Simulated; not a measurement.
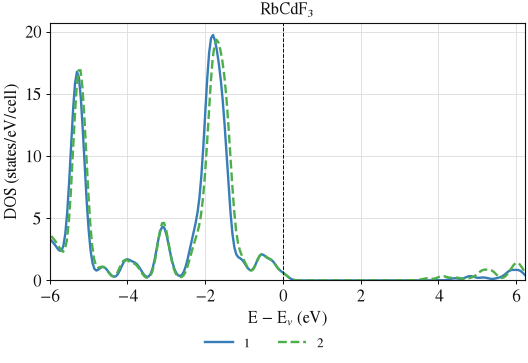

Total densities of states of RbCdF₃, space group Pm-3m (No. 221), 5 atoms in the cell, cubic perovskite type, by two methods on the same cell. The curves are built from the levels of the k mesh with Gaussians 0.3 eV wide, which also blur the band edges. Each is counted from its own valence-band top.

**Which curve is which? The methods: r2SCAN, PBE.**

1 is r2SCAN; 2 is PBE. r2SCAN gives a gap of 3.96 eV and PBE gives a gap of 3.23 eV.

Settings. r2SCAN: DFT, r2SCAN, plane waves, PAW, no spin polarisation, 6×6×6 k mesh, 500 eV cutoff. PBE: DFT, PBE, plane waves, PAW, no spin polarisation, 6×6×6 k mesh, 420 eV cutoff, Fermi-Dirac smearing of 0.02 eV.

Of two timed runs behind this (inputs of 5 atoms), the shorter needed 1.1 s of wall time and the longer 2.9 s, on 4 threads of Arm Neoverse V1. The hosts were shared, so the times are rough. The program was a development build.
